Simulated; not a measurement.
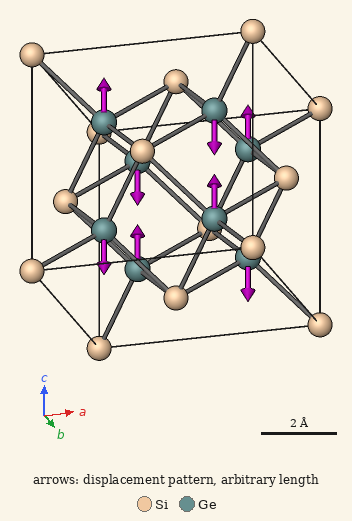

One vibrational mode of crystalline SiGe2 (a generated structure) at the zone centre. Displacements are drawn as purple arrows; their common scale and sign are arbitrary. The picture is a ball-and-stick view of the conventional cell (4 times the calculation's cell), seen from a free direction. Lengths and directions refer to the drawn axes.

Level of theory: DFT PBE, scalar-relativistic, plane waves, PAW. (plane-wave cutoff 420 eV; k-point mesh 12 × 12 × 12; occupations fermi dirac; smearing width 0.15 eV; no spin polarisation)

The frequencies depend somewhat on the k-mesh and the smearing.

Give the symmetry, activity and frequency of this mode.

Answer. This is the T₂g mode (triply degenerate; one member of the set is drawn) at 128 cm⁻¹, the lowest optical level, Raman-active by symmetry. The Si atoms stay at rest; atoms of one kind move against one another, with no net shift of their sublattice.

Run time: the PBE phonon run behind this took 48 s of wall time on one thread (processor not recorded). The program was a development build.
